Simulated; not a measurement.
# Band-structure calculation, with input and output: Al2GaN3

Al2GaN3 (Immm, 6 atoms in the cell), computed with DFT, r2SCAN+rVV10, plane waves, PAW, no spin polarisation.

The structure was built on a prototype by a generator; it need not be a known phase. The geometry comes from this level: r2scan-rvv10.

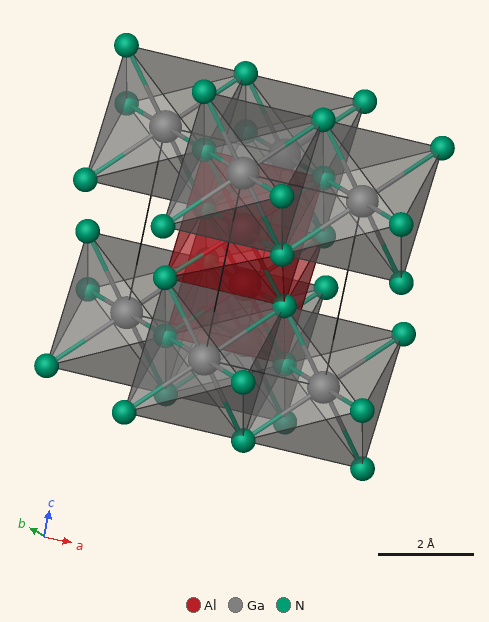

Fig. 1: The structure as given in the input (polyhedral view of the reduced cell, seen slightly off an axis; polyhedra are completed across the faces of the cell).

### Input
```yaml
crystal:
  lattice:
    - [4.5328780785, -2.047704278, -0.664331426]
    - [4.5328780785, 2.047704278, -0.664331426]
    - [-0.5071654326, 0.0, 2.8512834608]
  atoms:
    - { symbol: Al, position: [0.6670320602, 0.6670320602, 0.6670338319] }
    - { symbol: Al, position: [0.3329679398, 0.3329679398, 0.3329661681] }
    - { symbol: Ga, position: [0.0, 0.0, 0.0] }
    - { symbol: "N", position: [0.8277141659, 0.8277141659, 0.3277092129] }
    - { symbol: "N", position: [0.5, 0.5, 0.0] }
    - { symbol: "N", position: [0.1722858341, 0.1722858341, 0.6722907871] }
kpoints:
  mp_grid: { grid: [10, 10, 10] }
  band_path:
    path:
      - [0.0, 0.0, 0.0]
      - [-0.4999999997, -0.4999999997, 0.0]
      - [-0.2777679431, -0.2777679431, -0.4445065971]
      - [0.2777201558, 0.2777201558, -0.5554934029]
      - [0.3054877885, -0.3054877885, 0.0]
      - [-0.3054877883, -0.6945122112, 0.0]
      - [-2.38937e-05, -2.38937e-05, -0.5]
      - [0.2499761063, -0.2500238937, -0.5]
      - [1.0e-10, -0.4999999999, 0.0]
    npoints: 1
hamiltonian:
  xc: r2scan
  dispersion: rvv10
scf:
  occupations: { method: fermi_dirac, width: 0.03 }
  n_extra_bands: 5
output:
  forces: true
  stress: true
  eigenvalues: true
```

Run as:
```bash
dft run input.yaml --threads 2 --pin off --max-ram 2211MiB --backend cpu --events-out ev --progress --plain --runs-dir out
```

### Log
```
Warning: 4 symmetry operations that the atoms keep within the bar at which the run's group was sought (crystal.symmetry.tolerance 1.0e-5, or twice it) were not taken beside the 4 unitary ones that the detection took (of a slab, those that keep its plane). If the more symmetric cell is meant, write the vectors of crystal.lattice to more decimals, or, with the positions in fractional coordinates, give it by lengths and angles (which lays the cell in the standard orientation, to which the deck's other Cartesian keys then refer), with the lengths that are meant to be equal typed equal, the angles likewise, and each angle that the symmetry fixes typed at its exact value (of a frozen-density pass: in the run whose state it reads). The detection then takes those 4 too, where the atoms keep them as a group. The lattice (crystal.lattice as typed, or as saved on a frozen-density pass laid at its state's geometry) misses each of them by more than the tolerance, the farthest off changing a squared length by the fraction 6.4e-5. The run does not impose them: its cell is that one, or, where this deck is also told that its lattice was moved onto its group, that cell laid onto the operations that were taken. If the cell is strained on purpose, what lies past the tolerance is rightly left out.
scf.n_extra_bands = 5 over 17 filled bands (N_el = 34.0): the run solves 22 bands
Engine: dft, aarch64-unknown-linux-gnu
Pseudopotentials: kind: paw
Pseudopotential: Al, paw, valence charge 3, recommended cutoff 500 eV (meta_gga), Al.paw
Pseudopotential: Ga, paw, valence charge 13, recommended cutoff 500 eV (meta_gga), Ga.paw
Pseudopotential: N, paw, valence charge 5, recommended cutoff 500 eV (meta_gga), N.paw
Functional definition: r2SCAN+rVV10
  parameter k0 = 0.174
  parameter k1 = 0.065
  parameter a1 = 4.9479
  exchange = r2scan_x(k0 = k0, k1 = k1, a1 = a1)
  correlation = r2scan_c + rvv10(11.95, 0.0093)
Crystal: 6 atoms, lattice volume = 51.551 Å³
Basis set: ecut = 500 eV, 1297 PW (Γ), exchange–correlation on 180×180×96 points (64 copies of the dense FFT grid, shifted against one another)
Bands: 22, of which v1, the nominal top of the filled ones, is band 17 counted from 1 (16 counted from 0)
Symmetry: 4 space group operations
Space group: C2/m (ITA 12), of the structure as read, at distance tolerance 3.7e-5 Å
k-points: 282 of 1000
Non-local potential: Al, projectors of the file, l = 0: 2, l = 1: 2, l = 2: 1
Non-local potential: Ga, projectors of the file, l = 0: 2, l = 1: 2, l = 2: 3, l = 3: 1
Non-local potential: N, projectors of the file, l = 0: 2, l = 1: 2, l = 2: 1
PAW form: soft (Blöchl's): semilocal exchange-correlation on the pseudo side does not see the compensation charge
rVV10 density: all electrons in the spheres
PAW frozen core: Al, regenerated for the run's functional (the file was generated under x = pbe(κ = 0.804, μ = 0.2195149727645171), c = pbe(β = 0.06672455060314922))
PAW frozen core: Ga, regenerated for the run's functional (the file was generated under x = pbe(κ = 0.804, μ = 0.2195149727645171), c = pbe(β = 0.06672455060314922))
PAW frozen core: N, regenerated for the run's functional (the file was generated under x = pbe(κ = 0.804, μ = 0.2195149727645171), c = pbe(β = 0.06672455060314922))
PAW one-centre angular grid: Al, 302 points (default); XC on 160 Gauss nodes
PAW one-centre angular grid: Ga, 590 points (default); XC on 160 Gauss nodes
PAW one-centre angular grid: N, 302 points (default); XC on 160 Gauss nodes
Initial density: superposition of atomic densities (neutral atoms: chi_scale 0, normalization atom), corrected by the library's trained network
Initial wavefunctions: pseudopotential atomic-orbital guess
Functional: x = r2scan, c = r2scan + rvv10(b = 11.95, C = 0.0093); τ floored in thin density (d = 2e-4 eV/Å³)
SCF iter   1: F=—  HF=-6028.776011 eV  |F-HF|=—  |Δ(HF+E_count)|=         —  Δρ=1.07e-2  dr2=2.95e-2  dr2_τ=4.12e-1  ethr=1.77e-3  ⟨swp⟩=6.8  Hψ=32707  notcnv=0
preconditioner: auto → none  [insulator: Δε(μ)=3.377 eV  Ē_g=16.961 eV  σ=0.030 eV  W_gap=1.00  n_scr=10 (ndim 8)  ℏωp=30.2 eV  f_vac=0.000  D(μ)=0.00/eV (n_scr^D=0)  ε∞_Penn≈4.2]
SCF iter   2: F=—  HF=-6029.101717 eV  |F-HF|=—  |Δ(HF+E_count)|=   3.26e-1  Δρ=5.93e-3  dr2=1.20e-2  dr2_τ=2.32e-4  ethr=8.66e-5  ⟨swp⟩=3.0  Hψ=15481  notcnv=0  defer=282
SCF iter   3: F=—  HF=-6029.102145 eV  |F-HF|=—  |Δ(HF+E_count)|=   4.27e-4  Δρ=3.38e-3  dr2=2.47e-3  dr2_τ=3.04e-4  ethr=3.54e-5  ⟨swp⟩=2.0  Hψ=11045  notcnv=0  defer=282
SCF iter   4: F=—  HF=-6029.101812 eV  |F-HF|=—  |Δ(HF+E_count)|=   3.32e-4  Δρ=6.05e-4  dr2=1.63e-4  dr2_τ=6.03e-5  ethr=7.28e-6  ⟨swp⟩=2.1  Hψ=11023  notcnv=0  defer=282
SCF iter   5: F=—  HF=-6029.101796 eV  |F-HF|=—  |Δ(HF+E_count)|=   1.67e-5  Δρ=2.63e-4  dr2=4.06e-5  dr2_τ=4.66e-6  ethr=4.80e-7  ⟨swp⟩=2.0  Hψ=10611  notcnv=0  defer=282
SCF iter   6: F=—  HF=-6029.101786 eV  |F-HF|=—  |Δ(HF+E_count)|=   9.84e-6  Δρ=7.34e-5  dr2=2.17e-6  dr2_τ=1.64e-7  ethr=1.19e-7  ⟨swp⟩=2.0  Hψ=7908  notcnv=0  defer=282
SCF iter   7: F=—  HF=-6029.101786 eV  |F-HF|=—  |Δ(HF+E_count)|=   2.11e-7  Δρ=4.53e-5  dr2=1.03e-6  dr2_τ=7.11e-8  ethr=6.38e-9  ⟨swp⟩=2.0  Hψ=10628  notcnv=0  defer=282
SCF iter   8: F=—  HF=-6029.101786 eV  |F-HF|=—  |Δ(HF+E_count)|=   1.12e-7  Δρ=1.70e-5  dr2=1.46e-7  dr2_τ=1.51e-9  ethr=3.04e-9  ⟨swp⟩=2.4  Hψ=8928  notcnv=0  defer=282
SCF iter   9: F=-6029.101786 eV  HF=-6029.101786 eV  |F-HF|=5.49e-9  |Δ(HF+E_count)|=   2.30e-8  Δρ=4.33e-6  dr2=9.94e-9  dr2_τ=1.71e-10  ethr=2.94e-10  ⟨swp⟩=9.5  Hψ=25926  notcnv=0
SCF 1 converged in 9 iterations: F = -6029.101786 eV  dr2 = 9.94e-9
  greatest PAW one-centre occupation: 0.997 electrons in one spin orbital (limit 2), on the Ga atom at site 2 (counted from 0), in its partial waves of l = 2
```

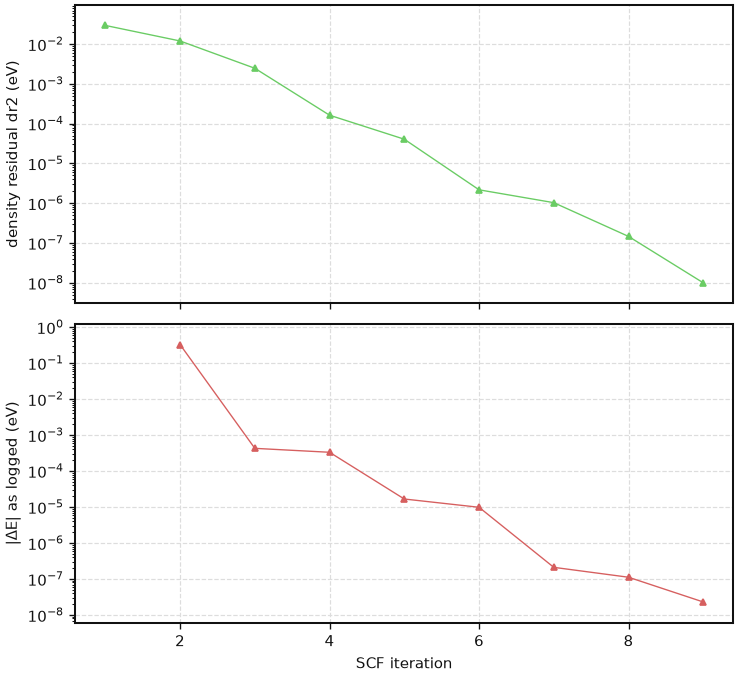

Fig. 2: Convergence of the self-consistent field: density residual dr2 and size of the energy change against the SCF iteration. The residual falls at every step.

```
NSCF: frozen V_eff on 9 k-points
SCF converged after 9 iterations
Free energy (F): -6029.101786 eV
Harris-Foulkes:  -6029.101786 eV  (|F-HF|=5.49e-9)
Internal energy: -6029.101786 eV  (E = F + TS)
E sigma→0 (E₀):  -6029.101786 eV
Fermi energy:    13.622847 eV
--- Per-component energies (eV) ---
  E_band       = 101.815508
  E_kinetic    = 576.905524
  E_local      = -2444.782347  (includes V_loc(G=0)·N_el)
  E_nonlocal   = 586.090669
  E_hartree    = 1127.401677
  E_xc         = -319.659462
  E_vxc        = -385.212508  (∫ρ·V_xc dr)
  E_paw        = -3345.916318  (= ΣΔE_a)
  E_vpaw       = -506.481423  (= ΣTr[D̂ρ^β])
  E_aug_tail   = 0.000026  (compensation charges beyond the density's cutoff)
  E_vtau       = 20.494606  (kinetic-family band-sum trace: ∫τ·v_τ [+ j·A + Jᵃ·Aᵃ] dr)
  E_ewald      = -2208.279574
  E_core_change = -0.861980  (= ΣΔE_core)
  E_smearing   = -0.000000  (= −TS)
  E_closure    = 0.000000  (closes the sum)
  Σ components = -6029.101786   (vs F -6029.101786, Δ=0.00e0)
--- Forces (eV/Å), atoms counted from 1 ---
  atom   1  Al    -0.00367136     0.00000000    -0.00065355
  atom   2  Al     0.00367136    -0.00000000     0.00065355
  atom   3  Ga     0.00000000     0.00000000     0.00000000
  atom   4  N     -0.00123041    -0.00000000    -0.00008876
  atom   5  N      0.00000000     0.00000000     0.00000000
  atom   6  N      0.00123041     0.00000000     0.00008876
  max |Σ_I F_I| component: 1.36e-20 eV/Å
--- Stress (GPa, compression-positive) ---
        0.005533      -0.000000      -0.001054
       -0.000000      -0.002651      -0.000000
       -0.001052      -0.000000      -0.010336
  P = ⅓ Tr σ = -0.0025 GPa (-0.025 kbar)
--- Band table (eV; the first three rows and the last of 282) ---
  k-point 0: bands = ["-6.5052", "-3.9973", "-2.5760", "-2.4735", "-2.4720", "-2.4366", "-2.3324", "-0.8163", "5.4557", "5.6161", "5.8391", "6.0952", "9.7775", "10.1697", "11.6796", "11.6808", "11.6899", "16.5890", "18.5514", "18.7663", "22.6712", "23.1989"]
  k-point 1: bands = ["-6.3537", "-3.9598", "-2.9256", "-2.5476", "-2.4308", "-2.3488", "-1.9922", "-0.7996", "5.4301", "5.7848", "5.8327", "6.4263", "9.1067", "9.6834", "11.0006", "11.4931", "11.6429", "17.1047", "19.0135", "19.6962", "22.5051", "22.8011"]
  k-point 2: bands = ["-5.9147", "-3.8619", "-3.2945", "-2.4775", "-2.4159", "-2.3907", "-1.5454", "-0.7825", "5.3808", "5.9356", "6.1944", "7.0719", "7.8811", "8.8545", "9.5826", "10.9259", "11.4925", "17.7456", "19.7625", "20.5517", "22.1654", "22.6130"]
  k-point 281: bands = ["-4.2307", "-3.8243", "-3.2711", "-2.4966", "-2.3781", "-2.3736", "-1.5642", "-0.7978", "4.3546", "5.6522", "5.8588", "7.6943", "8.2464", "8.8561", "8.8700", "9.6606", "9.9899", "15.3434", "18.6920", "19.5789", "20.4978", "21.5033"]
```

### File bands.tsv
```
# k_distance	band_0	band_1	band_2	band_3	band_4	band_5	band_6	band_7	band_8	band_9	band_10	band_11	band_12	band_13	band_14	band_15	band_16	band_17	band_18	band_19	band_20	band_21
# fermi_ev = 13.622847
# lock_threshold_ev = 1e-6
# [0, 0, 0] at k_distance = 0.000000
# [-0.4999999997, -0.4999999997, 0] at k_distance = 0.722789
# [-0.2777679431, -0.2777679431, -0.4445065971] at k_distance = 1.687181
# [0.2777201558, 0.2777201558, -0.5554934029] at k_distance = 2.449025
# [0.3054877885, -0.3054877885, 0] at k_distance = 3.975826
# [-0.3054877883, -0.6945122112, 0] at k_distance = 4.774810
# [-0.0000238937, -0.0000238937, -0.5] at k_distance = 6.064614
# [0.2499761063, -0.2500238937, -0.5] at k_distance = 6.831716
# [0.0000000001, -0.4999999999, 0] at k_distance = 7.916506
# levels_relative_to = fermi_ev
# free_energy_ev = -6029.101786
# largest_residual_norms_ev = 3.223e-4 2.876e-4 9.732e-4 1.282e-3 1.697e-3 1.269e-3 1.380e-3 5.212e-4 5.117e-4 5.615e-4 8.731e-4 8.600e-4 4.405e-4 1.069e-3 1.017e-3 1.392e-3 1.064e-3 6.188e-4 1.827e-3 1.242e-3 1.112e-3 9.403e-4
0.000000	-20.128004	-17.620127	-16.198862	-16.096319	-16.094851	-16.059411	-15.955264	-14.439107	-8.167180	-8.006762	-7.783725	-7.527696	-3.845384	-3.453132	-1.943248	-1.942035	-1.932925	2.966166	4.928555	5.143475	9.048400	9.576065
0.722789	-18.805149	-18.650275	-17.405670	-16.149082	-16.087993	-16.039846	-15.954978	-14.354623	-9.273907	-6.210141	-5.972903	-4.767126	-4.766021	-4.319288	-3.518855	-2.438491	-1.727750	1.911293	4.902327	6.590748	6.696981	8.901599
1.687181	-17.746425	-17.686512	-16.659087	-16.115020	-16.001161	-15.981261	-15.090895	-14.989286	-8.358879	-8.101713	-8.034803	-6.561926	-4.745959	-4.651975	-4.582555	-4.541710	-2.918015	2.118357	4.317767	5.729587	5.910598	6.156905
2.449025	-17.746425	-17.686512	-16.659087	-16.115020	-16.001161	-15.981261	-15.090895	-14.989286	-8.358879	-8.101713	-8.034803	-6.561926	-4.745958	-4.651975	-4.582555	-4.541710	-2.918015	2.118357	4.317767	5.729587	5.910599	6.156905
3.975826	-18.102160	-17.884344	-17.867234	-16.184622	-16.089696	-16.065102	-15.973688	-15.930627	-8.992913	-8.138727	-6.662513	-3.970782	-3.961108	-2.799895	-2.791232	-2.347676	-2.042029	4.213105	4.998870	5.091949	6.345208	9.635991
4.774810	-18.102160	-17.884344	-17.867234	-16.184622	-16.089696	-16.065102	-15.973688	-15.930627	-8.992913	-8.138727	-6.662513	-3.970782	-3.961108	-2.799895	-2.791232	-2.347676	-2.042029	4.213105	4.998870	5.091949	6.345208	9.635991
6.064614	-17.853621	-17.447047	-16.893978	-16.119409	-16.000954	-15.996412	-15.187145	-14.420463	-9.268175	-7.970739	-7.763934	-5.928344	-5.376370	-4.766757	-4.753283	-3.962413	-3.633302	1.720339	5.068843	5.956237	6.874893	7.880669
6.831716	-17.593416	-16.644944	-16.483444	-16.220938	-16.193849	-16.015652	-15.938680	-14.457332	-10.184042	-9.448251	-7.494358	-7.447354	-5.881630	-4.253892	-3.890783	-3.330757	-2.699427	5.675509	5.679428	6.144821	7.404385	7.709076
7.916506	-18.393767	-18.174061	-16.910090	-16.231605	-16.105654	-16.090830	-16.027749	-15.976184	-10.276833	-6.857844	-6.777841	-3.720094	-3.443143	-3.423871	-3.191115	-2.552360	-2.184167	4.584727	5.701437	6.059473	8.153069	8.448852
```

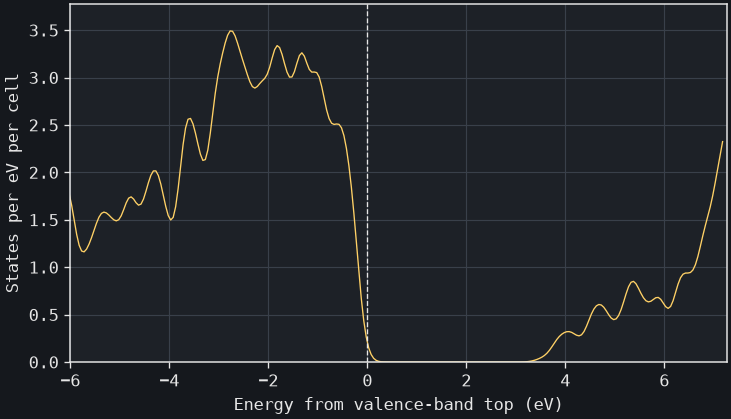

Fig. 3: Density of states (the curve is built from the levels of the k mesh with Gaussians 0.3 eV wide, which also blur the band edges), with energies from the valence-band top. There is a gap of 3.45 eV on the k-point mesh. Small ripples come from the finite k-point mesh.

### Results in brief

- outcome: converged
- space group (tolerance 0.01 Å): Immm (71)
- electrons treated: 34
- free energy: −6029.1018 eV
- Fermi energy: 13.623 eV
- gap on the k-point mesh: 3.45 eV
- pressure: 0.00 GPa
- largest force (length of the vector): 0.004 eV/Å
- hardware: 2 threads of Arm Neoverse V2, 24 GiB of memory available, shared host
- wall time: 29 s (CPU time 57 s)
- peak memory: 0.82 GiB

Warnings of the run: near-symmetries of the structure were not used.
